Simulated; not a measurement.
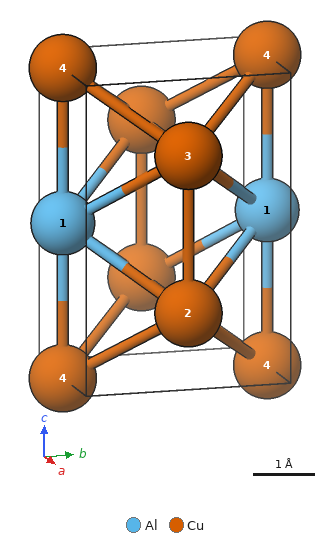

Figure 1. The input geometry (ball-and-stick view of the cell of the calculation, seen slightly off an axis; atoms are numbered from 1 in the order of the input). An atom can appear more than once, as a periodic image.

# AlCu3: geometry relaxation (part 1 of 3)

AlCu3 (Pmmm, 4 atoms in the cell), computed with DFT PBE, scalar-relativistic, plane waves, PAW.

The structure was made by a generator, so it may or may not be a known phase. The run did not end well. Figures and captions count atoms from 1; the log counts them from 0 in places.

## The input
```yaml
crystal:
  lattice:
    - [2.7680622223, 0.0, 0.0]
    - [0.0, 3.4896745418, 0.0]
    - [0.0, 0.0, 5.2205140603]
  atoms:
    - { symbol: Al, position: [0.5, 0.0, 0.5] }
    - { symbol: Cu, position: [0.0, 0.5, 0.2464124655] }
    - { symbol: Cu, position: [0.0, 0.5, 0.7535875345] }
    - { symbol: Cu, position: [0.5, 0.0, 0.0] }
basis:
  ecutwfc: 420
kpoints:
  mp_grid: { grid: [16, 14, 10] }
hamiltonian:
  xc: pbe
scf:
  occupations: { method: gaussian, width: 0.1 }
output:
  forces: true
  stress: true
  eigenvalues: true
relax:
  adjacent_minimum: "off"
  f_tol: 0.01
  max_steps: 80
  cell: { stress_tol: 0.05 }
```

Run on 1 thread of Arm Neoverse V2, 128 GiB of memory available, shared host.

Command:
```bash
dft run input.yaml --threads 1 --pin off --max-ram 3072MiB --backend cpu --events-out ev --progress --plain --runs-dir out
```

## The program's output
```
Engine: dft, aarch64-unknown-linux-gnu
Pseudopotentials: kind: paw
Pseudopotential: Al, paw, valence charge 3, recommended cutoff 420 eV (normal), Al.paw
Pseudopotential: Cu, paw, valence charge 19, recommended cutoff 420 eV (normal), Cu.paw
Functional definition: PBE
  parameter kappa = 0.804
  parameter beta = 0.06672455060314922
  exchange = pbe_x(kappa = kappa, mu = beta*pi^2/3)
  correlation = pbe_c(beta = beta)
Crystal: 4 atoms, lattice volume = 50.428 Å³
Basis set: ecut = 420 eV, 995 PW (Γ), exchange–correlation on 40×48×72 points (8 copies of the dense FFT grid, shifted against one another)
Bands: 36, of which v1, the nominal top of the filled ones, is band 30 counted from 1 (29 counted from 0)
Symmetry: 8 space group operations
Space group: Pmmm (ITA 47), of the structure as read, at distance tolerance 3.7e-5 Å
k-points: 432 of 2240
Non-local potential: Al, projectors of the file, l = 0: 2, l = 1: 2, l = 2: 1
Non-local potential: Cu, projectors of the file, l = 0: 3, l = 1: 2, l = 2: 3, l = 3: 1
PAW form: soft (Blöchl's): semilocal exchange-correlation on the pseudo side does not see the compensation charge
PAW one-centre angular grid: Al, 110 points (default); XC on 64 Gauss nodes
PAW one-centre angular grid: Cu, 590 points (default); XC on 64 Gauss nodes
Initial density: superposition of atomic densities (neutral atoms: chi_scale 0, normalization atom), corrected by the library's trained network
Initial wavefunctions: pseudopotential atomic-orbital guess
Functional: x = pbe(κ = 0.804, μ = 0.2195149727645171), c = pbe(β = 0.06672455060314922)
SCF iter   1: F=—  HF=-20413.579598 eV  |F-HF|=—  |Δ(HF+E_count)|=         —  Δρ=5.69e-3  dr2=1.81e-2  ethr=1.77e-3  ⟨swp⟩=5.3  Hψ=53616  notcnv=0  defer=113
preconditioner: auto → Kerker (q_TF=auto, 2.808 Å⁻¹)  [metal: Δε(μ)=0.009 eV  Ē_g=8.631 eV  σ=0.100 eV  W_gap=0.05  n_scr=16 (ndim 8)  ℏωp=31.4 eV  f_vac=0.000  D(μ)=1.15/eV (n_scr^D=4)]
SCF iter   2: F=—  HF=-20413.577753 eV  |F-HF|=—  |Δ(HF+E_count)|=   1.84e-3  Δρ=1.56e-3  dr2=3.46e-3  ethr=3.01e-5  ⟨swp⟩=2.2  Hψ=24140  notcnv=0  defer=137
SCF iter   3: F=—  HF=-20413.577136 eV  |F-HF|=—  |Δ(HF+E_count)|=   6.17e-4  Δρ=1.32e-3  dr2=1.92e-3  ethr=5.77e-6  ⟨swp⟩=1.6  Hψ=19557  notcnv=0  defer=137
SCF iter   4: F=—  HF=-20413.576805 eV  |F-HF|=—  |Δ(HF+E_count)|=   3.31e-4  Δρ=3.70e-4  dr2=1.17e-4  ethr=3.20e-6  ⟨swp⟩=1.8  Hψ=17815  notcnv=0  defer=137
SCF iter   5: F=—  HF=-20413.576791 eV  |F-HF|=—  |Δ(HF+E_count)|=   1.41e-5  Δρ=1.35e-4  dr2=7.45e-6  ethr=1.96e-7  ⟨swp⟩=2.0  Hψ=22252  notcnv=0  defer=137
SCF iter   6: F=—  HF=-20413.576856 eV  |F-HF|=—  |Δ(HF+E_count)|=   6.45e-5  Δρ=8.57e-5  dr2=2.68e-6  ethr=1.24e-8  ⟨swp⟩=2.0  Hψ=25611  notcnv=0  defer=137
SCF iter   7: F=—  HF=-20413.576855 eV  |F-HF|=—  |Δ(HF+E_count)|=   3.77e-7  Δρ=3.00e-5  dr2=4.18e-7  ethr=4.47e-9  ⟨swp⟩=2.0  Hψ=22145  notcnv=0  defer=137
SCF iter   8: F=-20413.576855 eV  HF=-20413.576855 eV  |F-HF|=1.00e-8  |Δ(HF+E_count)|=   5.10e-8  Δρ=6.48e-6  dr2=1.93e-8  ethr=1.67e-10  ⟨swp⟩=7.5  Hψ=63536  notcnv=0
SCF 1 converged in 8 iterations: F = -20413.576855 eV  dr2 = 1.93e-8
  greatest PAW one-centre occupation: 1.000 electrons in one spin orbital (limit 2), on the Cu atom at site 3 (counted from 0), in its partial waves of l = 0
relax step   1: F+E_penalty+E_count = -20413.57685517 eV  Δ(F+E_penalty+E_count) = +0.000e0 eV  max|allowed force component| = 1.278e-2 eV/Å  Δτ_max = 0.0000 Å  P = +0.160 GPa  Ω = 50.428 Å³  (8 SCF iters, dr2 threshold 1.00e-7 eV, accepted)
Crystal: 4 atoms, lattice volume = 50.414 Å³
Basis set: ecut = 420 eV, 1003 PW (Γ), exchange–correlation on 40×48×72 points (8 copies of the dense FFT grid, shifted against one another)
Initial density: handed on by an earlier stage of this run
Initial wavefunctions: those handed on with the density
iter 1 solved again at ethr=1.91e-7 eV; its pass at ethr=3.10e-3 eV (dr2=1.14e-4 eV) is discarded
SCF iter   1: F=—  HF=-20413.582473 eV  |F-HF|=—  |Δ(HF+E_count)|=         —  Δρ=6.39e-4  dr2=1.10e-4  ethr=1.91e-7  ⟨swp⟩=2.0  Hψ=80811  notcnv=0
preconditioner: auto → Kerker (q_TF=auto, 2.809 Å⁻¹)  [metal: Δε(μ)=0.005 eV  Ē_g=8.602 eV  σ=0.100 eV  W_gap=0.03  n_scr=16 (ndim 8)  ℏωp=31.4 eV  f_vac=0.000  D(μ)=1.15/eV (n_scr^D=4)]
SCF iter   2: F=—  HF=-20413.582508 eV  |F-HF|=—  |Δ(HF+E_count)|=   3.50e-5  Δρ=3.60e-4  dr2=4.49e-5  ethr=1.83e-7  ⟨swp⟩=1.0  Hψ=15552  notcnv=0
SCF iter   3: F=—  HF=-20413.582503 eV  |F-HF|=—  |Δ(HF+E_count)|=   4.85e-6  Δρ=1.48e-4  dr2=8.32e-6  ethr=7.48e-8  ⟨swp⟩=2.2  Hψ=19740  notcnv=0
SCF iter   4: F=—  HF=-20413.582502 eV  |F-HF|=—  |Δ(HF+E_count)|=   1.74e-6  Δρ=5.19e-5  dr2=1.39e-6  ethr=1.39e-8  ⟨swp⟩=2.0  Hψ=24500  notcnv=0
iter 5 did not close the SCF: its close was put off for the readings that it lacked (scf_convergence_deferred on its scf_iter line)
SCF iter   5: F=-20413.582501 eV  HF=-20413.582501 eV  |F-HF|=8.19e-8  |Δ(HF+E_count)|=   3.03e-7  Δρ=9.43e-6  dr2=8.23e-8  ethr=2.31e-9  ⟨swp⟩=1.4  Hψ=15933  notcnv=0
SCF iter   6: F=-20413.582501 eV  HF=-20413.582501 eV  |F-HF|=4.61e-9  |Δ(HF+E_count)|=   1.16e-8  Δρ=1.99e-6  dr2=4.75e-9  ethr=1.37e-10  ⟨swp⟩=2.1  Hψ=46463  notcnv=0
SCF 2 converged in 6 iterations: F = -20413.582501 eV  dr2 = 4.75e-9
relax step   2: F+E_penalty+E_count = -20413.58250128 eV  Δ(F+E_penalty+E_count) = -5.646e-3 eV  max|allowed force component| = 1.421e-2 eV/Å  Δτ_max = 0.0002 Å  P = +0.125 GPa  Ω = 50.414 Å³  energy of the carried Pulay correction = +8.006e-6 eV  (6 SCF iters, dr2 threshold 4.00e-7 eV, accepted)
Crystal: 4 atoms, lattice volume = 50.464 Å³
Basis set: ecut = 420 eV, 987 PW (Γ), exchange–correlation on 40×48×72 points (8 copies of the dense FFT grid, shifted against one another)
iter 1 solved again at ethr=6.32e-7 eV; its pass at ethr=3.10e-3 eV (dr2=3.79e-4 eV) is discarded
SCF iter   1: F=—  HF=-20413.585795 eV  |F-HF|=—  |Δ(HF+E_count)|=         —  Δρ=1.20e-3  dr2=3.71e-4  ethr=6.32e-7  ⟨swp⟩=2.0  Hψ=81317  notcnv=0
preconditioner: auto → Kerker (q_TF=auto, 2.808 Å⁻¹)  [metal: Δε(μ)=0.003 eV  Ē_g=8.598 eV  σ=0.100 eV  W_gap=0.02  n_scr=16 (ndim 8)  ℏωp=31.4 eV  f_vac=0.000  D(μ)=1.18/eV (n_scr^D=4)]
SCF iter   2: F=—  HF=-20413.585760 eV  |F-HF|=—  |Δ(HF+E_count)|=   3.53e-5  Δρ=5.91e-4  dr2=1.16e-4  ethr=6.19e-7  ⟨swp⟩=2.0  Hψ=19904  notcnv=0
SCF iter   3: F=—  HF=-20413.585741 eV  |F-HF|=—  |Δ(HF+E_count)|=   1.86e-5  Δρ=3.04e-4  dr2=3.42e-5  ethr=1.93e-7  ⟨swp⟩=2.4  Hψ=22705  notcnv=0
SCF iter   4: F=—  HF=-20413.585734 eV  |F-HF|=—  |Δ(HF+E_count)|=   7.48e-6  Δρ=9.28e-5  dr2=6.38e-6  ethr=5.70e-8  ⟨swp⟩=2.0  Hψ=23761  notcnv=0
SCF iter   5: F=—  HF=-20413.585733 eV  |F-HF|=—  |Δ(HF+E_count)|=   1.24e-6  Δρ=2.52e-5  dr2=5.77e-7  ethr=1.06e-8  ⟨swp⟩=1.5  Hψ=16537  notcnv=0
SCF iter   6: F=-20413.585732 eV  HF=-20413.585732 eV  |F-HF|=7.79e-8  |Δ(HF+E_count)|=   5.73e-8  Δρ=9.54e-6  dr2=6.26e-8  ethr=6.67e-10  ⟨swp⟩=4.4  Hψ=53296  notcnv=0
SCF 3 converged in 6 iterations: F = -20413.585732 eV  dr2 = 6.26e-8
relax step   3: F+E_penalty+E_count = -20413.58573241 eV  Δ(F+E_penalty+E_count) = -3.231e-3 eV  max|allowed force component| = 1.406e-2 eV/Å  Δτ_max = 0.0029 Å  P = -0.070 GPa  Ω = 50.464 Å³  energy of the carried Pulay correction = -2.070e-5 eV  (6 SCF iters, dr2 threshold 4.00e-7 eV, accepted)
Crystal: 4 atoms, lattice volume = 50.360 Å³
iter 1 solved again at ethr=4.43e-7 eV; its pass at ethr=3.10e-3 eV (dr2=2.66e-4 eV) is discarded
SCF iter   1: F=—  HF=-20413.585809 eV  |F-HF|=—  |Δ(HF+E_count)|=         —  Δρ=9.49e-4  dr2=2.59e-4  ethr=4.43e-7  ⟨swp⟩=2.0  Hψ=67786  notcnv=0
preconditioner: auto → Kerker (q_TF=auto, 2.809 Å⁻¹)  [metal: Δε(μ)=0.003 eV  Ē_g=8.610 eV  σ=0.100 eV  W_gap=0.02  n_scr=16 (ndim 8)  ℏωp=31.4 eV  f_vac=0.000  D(μ)=1.18/eV (n_scr^D=4)]
SCF iter   2: F=—  HF=-20413.585757 eV  |F-HF|=—  |Δ(HF+E_count)|=   5.16e-5  Δρ=3.70e-4  dr2=3.59e-5  ethr=4.32e-7  ⟨swp⟩=2.7  Hψ=23071  notcnv=0
SCF iter   3: F=—  HF=-20413.585767 eV  |F-HF|=—  |Δ(HF+E_count)|=   9.93e-6  Δρ=1.89e-4  dr2=1.21e-5  ethr=5.99e-8  ⟨swp⟩=2.0  Hψ=24685  notcnv=0
SCF iter   4: F=—  HF=-20413.585765 eV  |F-HF|=—  |Δ(HF+E_count)|=   2.39e-6  Δρ=4.32e-5  dr2=1.00e-6  ethr=2.01e-8  ⟨swp⟩=2.3  Hψ=25503  notcnv=0
SCF iter   5: F=—  HF=-20413.585765 eV  |F-HF|=—  |Δ(HF+E_count)|=   7.54e-8  Δρ=9.87e-6  dr2=1.12e-7  ethr=1.67e-9  ⟨swp⟩=2.4  Hψ=23541  notcnv=0
SCF iter   6: F=-20413.585765 eV  HF=-20413.585765 eV  |F-HF|=3.03e-8  |Δ(HF+E_count)|=   2.62e-9  Δρ=4.67e-6  dr2=3.02e-8  ethr=9.33e-11  ⟨swp⟩=4.0  Hψ=53603  notcnv=0
SCF 4 converged in 6 iterations: F = -20413.585765 eV  dr2 = 3.02e-8
relax step   4: F+E_penalty+E_count = -20413.58576506 eV  Δ(F+E_penalty+E_count) = -3.265e-5 eV  max|allowed force component| = 2.036e-2 eV/Å  Δτ_max = 0.0039 Å  P = +0.199 GPa  Ω = 50.360 Å³  energy of the carried Pulay correction = +3.928e-5 eV  (6 SCF iters, dr2 threshold 5.60e-8 eV, rejected (line search))
Crystal: 4 atoms, lattice volume = 50.443 Å³
iter 1 solved again at ethr=2.63e-7 eV; its pass at ethr=3.10e-3 eV (dr2=1.58e-4 eV) is discarded
SCF iter   1: F=—  HF=-20413.585810 eV  |F-HF|=—  |Δ(HF+E_count)|=         —  Δρ=7.04e-4  dr2=1.57e-4  ethr=2.63e-7  ⟨swp⟩=2.0  Hψ=66357  notcnv=0
preconditioner: auto → Kerker (q_TF=auto, 2.808 Å⁻¹)  [metal: Δε(μ)=0.004 eV  Ē_g=8.605 eV  σ=0.100 eV  W_gap=0.02  n_scr=16 (ndim 8)  ℏωp=31.4 eV  f_vac=0.000  D(μ)=1.18/eV (n_scr^D=4)]
SCF iter   2: F=—  HF=-20413.585790 eV  |F-HF|=—  |Δ(HF+E_count)|=   2.03e-5  Δρ=2.38e-4  dr2=1.75e-5  ethr=2.62e-7  ⟨swp⟩=2.6  Hψ=22805  notcnv=0
SCF iter   3: F=—  HF=-20413.585803 eV  |F-HF|=—  |Δ(HF+E_count)|=   1.30e-5  Δρ=1.34e-4  dr2=6.75e-6  ethr=2.91e-8  ⟨swp⟩=2.1  Hψ=22774  notcnv=0
SCF iter   4: F=—  HF=-20413.585807 eV  |F-HF|=—  |Δ(HF+E_count)|=   3.65e-6  Δρ=2.82e-5  dr2=2.38e-7  ethr=1.12e-8  ⟨swp⟩=2.6  Hψ=27002  notcnv=0
SCF iter   5: F=—  HF=-20413.585803 eV  |F-HF|=—  |Δ(HF+E_count)|=   3.39e-6  Δρ=1.03e-5  dr2=3.66e-8  ethr=3.96e-10  ⟨swp⟩=2.0  Hψ=22985  notcnv=0
SCF iter   6: F=—  HF=-20413.585803 eV  |F-HF|=—  |Δ(HF+E_count)|=   1.30e-9  Δρ=6.52e-6  dr2=2.31e-8  ethr=6.10e-11  ⟨swp⟩=2.1  Hψ=24570  notcnv=0
SCF iter   7: F=—  HF=-20413.585803 eV  |F-HF|=—  |Δ(HF+E_count)|=   2.47e-9  Δρ=1.66e-6  dr2=3.99e-9  ethr=3.85e-11  ⟨swp⟩=2.3  Hψ=20457  notcnv=0
SCF iter   8: F=—  HF=-20413.585803 eV  |F-HF|=—  |Δ(HF+E_count)|=  9.50e-10  Δρ=2.38e-7  dr2=7.59e-11  ethr=6.65e-12  ⟨swp⟩=2.1  Hψ=21955  notcnv=0
SCF iter   9: F=-20413.585803 eV  HF=-20413.585803 eV  |F-HF|=3.64e-12  |Δ(HF+E_count)|=  3.64e-12  Δρ=1.15e-7  dr2=9.34e-12  ethr=1.00e-12  ⟨swp⟩=4.0  Hψ=55242  notcnv=0
SCF 5 converged in 9 iterations: F = -20413.585803 eV  dr2 = 9.34e-12
relax step   5: F+E_penalty+E_count = -20413.58580344 eV  Δ(F+E_penalty+E_count) = -7.103e-5 eV  max|allowed force component| = 1.166e-3 eV/Å  Δτ_max = 0.0015 Å  P = -0.016 GPa  Ω = 50.443 Å³  energy of the carried Pulay correction = -8.352e-6 eV  (9 SCF iters, accepted)
Crystal: 4 atoms, lattice volume = 50.433 Å³
iter 1 solved again at ethr=1.33e-8 eV; its pass at ethr=3.10e-3 eV (dr2=7.95e-6 eV) is discarded
SCF iter   1: F=—  HF=-20413.585815 eV  |F-HF|=—  |Δ(HF+E_count)|=         —  Δρ=1.26e-4  dr2=4.74e-6  ethr=1.33e-8  ⟨swp⟩=3.2  Hψ=74246  notcnv=0
preconditioner: auto → Kerker (q_TF=auto, 2.808 Å⁻¹)  [metal: Δε(μ)=0.002 eV  Ē_g=8.603 eV  σ=0.100 eV  W_gap=0.01  n_scr=16 (ndim 8)  ℏωp=31.4 eV  f_vac=0.000  D(μ)=1.19/eV (n_scr^D=4)]
SCF iter   2: F=—  HF=-20413.585850 eV  |F-HF|=—  |Δ(HF+E_count)|=   3.50e-5  Δρ=5.63e-5  dr2=1.05e-6  ethr=7.91e-9  ⟨swp⟩=2.5  Hψ=23425  notcnv=0
SCF iter   3: F=—  HF=-20413.585850 eV  |F-HF|=—  |Δ(HF+E_count)|=   2.24e-7  Δρ=2.89e-5  dr2=3.55e-7  ethr=1.76e-9  ⟨swp⟩=2.2  Hψ=21809  notcnv=0
SCF iter   4: F=—  HF=-20413.585850 eV  |F-HF|=—  |Δ(HF+E_count)|=   5.48e-8  Δρ=8.20e-6  dr2=3.74e-8  ethr=5.92e-10  ⟨swp⟩=2.1  Hψ=21188  notcnv=0
iter 5 did not close the SCF: its close was put off for the readings that it lacked (scf_convergence_deferred on its scf_iter line)
SCF iter   5: F=-20413.585850 eV  HF=-20413.585850 eV  |F-HF|=2.68e-9  |Δ(HF+E_count)|=   3.67e-9  Δρ=1.66e-6  dr2=2.96e-9  ethr=6.23e-11  ⟨swp⟩=1.6  Hψ=16853  notcnv=0
SCF iter   6: F=-20413.585850 eV  HF=-20413.585850 eV  |F-HF|=5.17e-10  |Δ(HF+E_count)|=  1.67e-10  Δρ=6.92e-7  dr2=5.04e-10  ethr=4.93e-12  ⟨swp⟩=2.2  Hψ=48090  notcnv=0
SCF 6 converged in 6 iterations: F = -20413.585850 eV  dr2 = 5.04e-10
relax step   6: F+E_penalty+E_count = -20413.58584954 eV  Δ(F+E_penalty+E_count) = -4.610e-5 eV  max|allowed force component| = 2.086e-3 eV/Å  Δτ_max = 0.0000 Å  P = +0.007 GPa  Ω = 50.433 Å³  energy of the carried Pulay correction = -2.569e-6 eV  (6 SCF iters, dr2 threshold 2.23e-8 eV, accepted)
Crystal: 4 atoms, lattice volume = 50.392 Å³
Basis set: ecut = 420 eV, 999 PW (Γ), exchange–correlation on 40×48×72 points (8 copies of the dense FFT grid, shifted against one another)
iter 1 solved again at ethr=9.74e-7 eV; its pass at ethr=3.10e-3 eV (dr2=5.84e-4 eV) is discarded
SCF iter   1: F=—  HF=-20413.586174 eV  |F-HF|=—  |Δ(HF+E_count)|=         —  Δρ=1.28e-3  dr2=5.38e-4  ethr=9.74e-7  ⟨swp⟩=2.0  Hψ=82361  notcnv=0
preconditioner: auto → Kerker (q_TF=auto, 2.809 Å⁻¹)  [metal: Δε(μ)=0.019 eV  Ē_g=8.597 eV  σ=0.100 eV  W_gap=0.10  n_scr=16 (ndim 8)  ℏωp=31.4 eV  f_vac=0.000  D(μ)=1.19/eV (n_scr^D=4)]
SCF iter   2: F=—  HF=-20413.586084 eV  |F-HF|=—  |Δ(HF+E_count)|=   9.05e-5  Δρ=7.21e-4  dr2=2.15e-4  ethr=8.97e-7  ⟨swp⟩=1.0  Hψ=15552  notcnv=0
SCF iter   3: F=—  HF=-20413.586043 eV  |F-HF|=—  |Δ(HF+E_count)|=   4.04e-5  Δρ=2.97e-4  dr2=4.76e-5  ethr=3.58e-7  ⟨swp⟩=2.3  Hψ=22059  notcnv=0
SCF iter   4: F=—  HF=-20413.586078 eV  |F-HF|=—  |Δ(HF+E_count)|=   3.46e-5  Δρ=9.74e-5  dr2=7.88e-6  ethr=7.94e-8  ⟨swp⟩=2.0  Hψ=21380  notcnv=0
SCF iter   5: F=—  HF=-20413.586075 eV  |F-HF|=—  |Δ(HF+E_count)|=   3.02e-6  Δρ=1.68e-5  dr2=4.67e-7  ethr=1.31e-8  ⟨swp⟩=1.9  Hψ=19576  notcnv=0
SCF iter   6: F=—  HF=-20413.586075 eV  |F-HF|=—  |Δ(HF+E_count)|=   5.22e-8  Δρ=1.58e-5  dr2=8.04e-8  ethr=7.78e-10  ⟨swp⟩=2.0  Hψ=22331  notcnv=0
SCF iter   7: F=—  HF=-20413.586075 eV  |F-HF|=—  |Δ(HF+E_count)|=   8.45e-9  Δρ=1.46e-5  dr2=7.93e-8  ethr=1.34e-10  ⟨swp⟩=2.0  Hψ=27677  notcnv=0
SCF iter   8: F=-20413.586075 eV  HF=-20413.586075 eV  |F-HF|=1.90e-9  |Δ(HF+E_count)|=   1.85e-8  Δρ=1.55e-6  dr2=1.73e-9  ethr=1.72e-11  ⟨swp⟩=3.0  Hψ=64006  notcnv=0
SCF 7 converged in 8 iterations: F = -20413.586075 eV  dr2 = 1.73e-9
relax step   7: F+E_penalty+E_count = -20413.58607468 eV  Δ(F+E_penalty+E_count) = -2.251e-4 eV  max|allowed force component| = 3.201e-3 eV/Å  Δτ_max = 0.0022 Å  P = +0.085 GPa  Ω = 50.392 Å³  energy of the carried Pulay correction = +2.087e-5 eV  (8 SCF iters, dr2 threshold 1.03e-8 eV, accepted)
Crystal: 4 atoms, lattice volume = 50.390 Å³
iter 1 solved again at ethr=5.26e-7 eV; its pass at ethr=3.10e-3 eV (dr2=3.16e-4 eV) is discarded
SCF iter   1: F=—  HF=-20413.586509 eV  |F-HF|=—  |Δ(HF+E_count)|=         —  Δρ=8.87e-4  dr2=2.87e-4  ethr=5.26e-7  ⟨swp⟩=2.0  Hψ=82902  notcnv=0
preconditioner: auto → Kerker (q_TF=auto, 2.809 Å⁻¹)  [metal: Δε(μ)=0.005 eV  Ē_g=8.598 eV  σ=0.100 eV  W_gap=0.03  n_scr=16 (ndim 8)  ℏωp=31.4 eV  f_vac=0.000  D(μ)=1.17/eV (n_scr^D=4)]
SCF iter   2: F=—  HF=-20413.586470 eV  |F-HF|=—  |Δ(HF+E_count)|=   3.90e-5  Δρ=5.07e-4  dr2=1.15e-4  ethr=4.78e-7  ⟨swp⟩=1.0  Hψ=15552  notcnv=0
SCF iter   3: F=—  HF=-20413.586447 eV  |F-HF|=—  |Δ(HF+E_count)|=   2.30e-5  Δρ=1.94e-4  dr2=2.28e-5  ethr=1.92e-7  ⟨swp⟩=2.1  Hψ=22002  notcnv=0
SCF iter   4: F=—  HF=-20413.586486 eV  |F-HF|=—  |Δ(HF+E_count)|=   3.92e-5  Δρ=6.56e-5  dr2=3.17e-6  ethr=3.81e-8  ⟨swp⟩=2.1  Hψ=19883  notcnv=0
SCF iter   5: F=—  HF=-20413.586485 eV  |F-HF|=—  |Δ(HF+E_count)|=   6.97e-7  Δρ=1.25e-5  dr2=1.93e-7  ethr=5.28e-9  ⟨swp⟩=2.2  Hψ=22860  notcnv=0
SCF iter   6: F=-20413.586485 eV  HF=-20413.586485 eV  |F-HF|=3.02e-8  |Δ(HF+E_count)|=   3.19e-8  Δρ=7.75e-6  dr2=3.03e-8  ethr=1.38e-10  ⟨swp⟩=4.8  Hψ=61509  notcnv=0
SCF 8 converged in 6 iterations: F = -20413.586485 eV  dr2 = 3.03e-8
relax step   8: F+E_penalty+E_count = -20413.58648506 eV  Δ(F+E_penalty+E_count) = -4.104e-4 eV  max|allowed force component| = 2.772e-3 eV/Å  Δτ_max = 0.0009 Å  P = +0.075 GPa  Ω = 50.390 Å³  energy of the carried Pulay correction = +2.226e-5 eV  (6 SCF iters, dr2 threshold 8.31e-8 eV, accepted)
Crystal: 4 atoms, lattice volume = 50.211 Å³
Basis set: ecut = 420 eV, 973 PW (Γ), exchange–correlation on 40×48×72 points (8 copies of the dense FFT grid, shifted against one another)
iter 1 solved again at ethr=5.28e-6 eV; its pass at ethr=3.10e-3 eV (dr2=3.17e-3 eV) is discarded
```

The PBE cell relaxation behind this (4 atoms in its input) was stopped at its time limit after 9.5 min of wall time on one thread of Arm Neoverse V2. The machine was shared, so the time is rough. The program was a development build.
